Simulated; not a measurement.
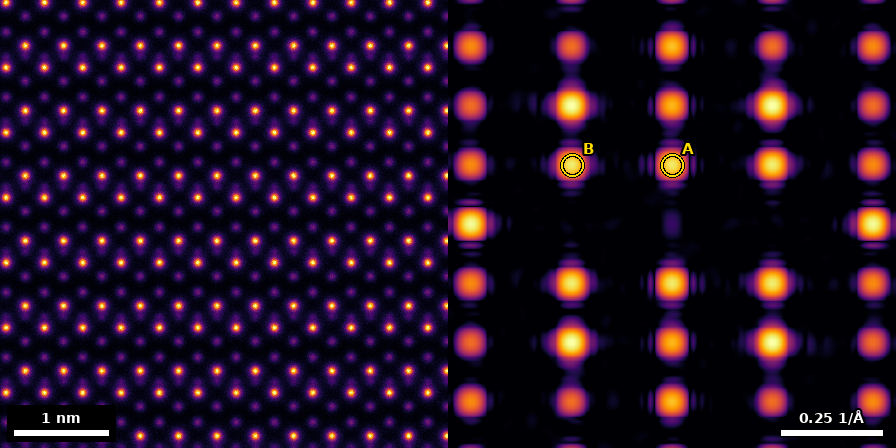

Integrated-DPC-like image of a crystal. Simulated as the projected potential of neutral atoms (B = 0.3 Å²) blurred by a 0.50 Å probe, the thin-sample limit of integrated differential phase contrast. Shot noise was added.

The right panel is the modulus of the image's Fourier transform on a logarithmic scale.

### Which lattice spacings do the marked spots stand for, and what angle do A and B enclose?

A: 6.9 Å, B: 3.5 Å; A and B enclose about 59°.

The crystal is ThNCl (P4/nmm, No. 129) along [100]; the spots are (0 0 -1) and (0 1 -1). Structure: coordinates from a relaxation at fixed volume with the program, DFT r2SCAN, scalar-relativistic, plane waves, PAW; the starting structure was generated, so it need not be a known form of this composition.

The r2SCAN fixed-volume relaxation behind this (6 atoms in its input) needed 12 s of wall time on 8 threads (processor not recorded). The program was a development build.
